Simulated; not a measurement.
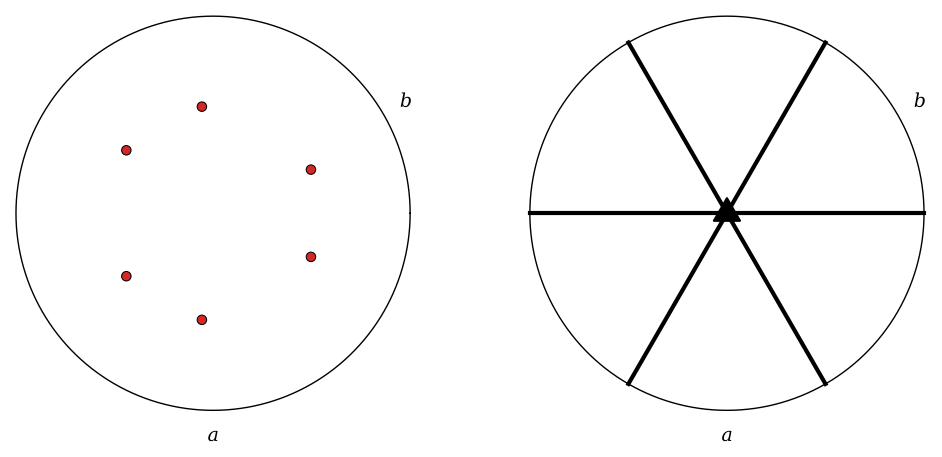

Stereographic projection: filled dots lie in the upper hemisphere, open rings in the lower; heavy lines are mirror planes (a heavy rim: a mirror in the plane of the page); lens, triangle, square and hexagon are 2-, 3-, 4- and 6-fold axes, a lens in an open square is −4, a triangle in an open hexagon −6; thin dashed diameters join the ends of axes that lie in the page; a small open circle marks inversion. The c axis points at the viewer. Left: one general form; right: the symmetry elements. Computed from the symmetry operations of a computed or model structure of composition MgCdTe2, which need not be its known form.

**Which point group is this?**

3m (C3v), order 6, trigonal system: one threefold axis, three mirror planes.

**Can such a crystal be piezoelectric, pyroelectric or chiral?**

It is not centrosymmetric; polar, so pyroelectricity and piezoelectricity are allowed; it is not chiral.

Run time: the PBE relaxation behind this (4 atoms in its input) took 66 s (wall time) on 2 threads of Intel Xeon at 2.5 GHz (Skylake/Cascade Lake). The host was shared, and the program was a development build.
